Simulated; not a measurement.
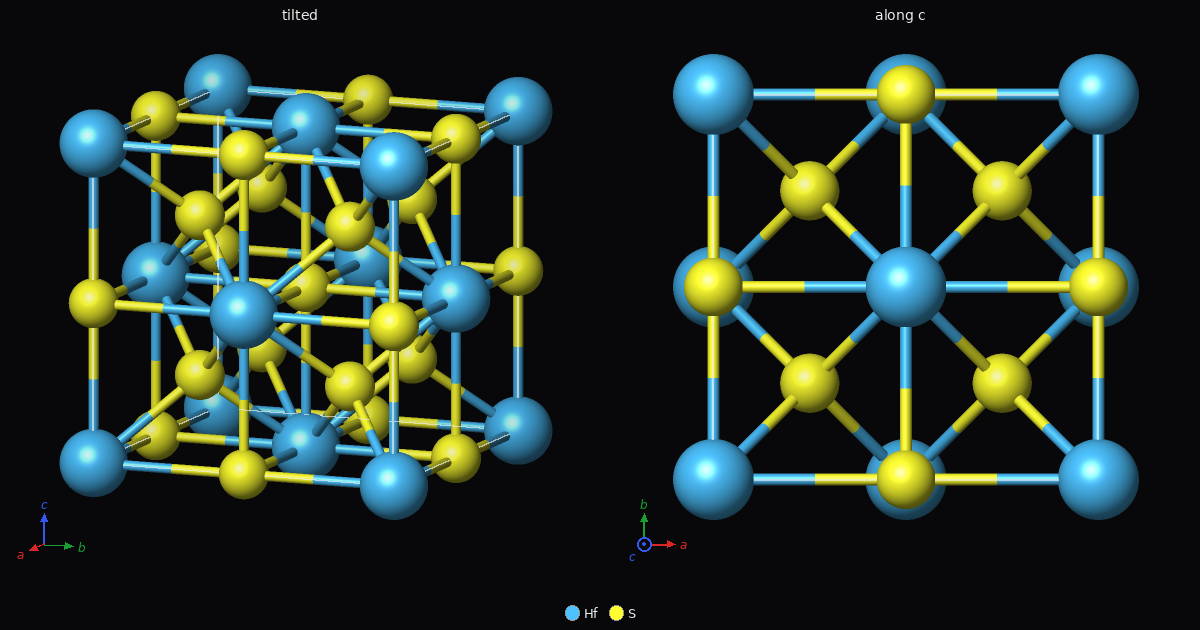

The figure gives a ball-and-stick picture of the atoms, viewed slightly off an axis and along the c axis. One conventional unit cell is framed, with atoms on its boundary repeated.

HfS3, space group Fm-3m (No. 225), a = 6.41 Å, b = 6.41 Å, c = 6.41 Å, α = 90.00°, β = 90.00°, γ = 90.00°.

The numbers come from DFT, r2SCAN+rVV10, plane waves, PAW, using a 500 eV plane-wave basis, k-points about 0.21 Å⁻¹ apart, Fermi-Dirac smearing of 0.03 eV, no spin polarisation.

### Is the electronic structure metallic or gapped?

No gap: in this calculation bands cross the Fermi level.

### Would the cell expand or shrink if it could?

The computed pressure is -0.3 GPa (stretched: it would shrink).

The cell started as a structure type filled with these elements by a generator (whether the compound takes this form wasn't checked). Earlier steps of the study may have refined or changed the cell and positions. It was the input of a calculation with the program.

The r2SCAN+rVV10 single point behind this (4 atoms in its input) took 16 s of wall time on 2 threads of AMD EPYC (Zen 3), with a peak memory of 0.71 GiB. The host was shared, so the time is rough. The program was a development build.
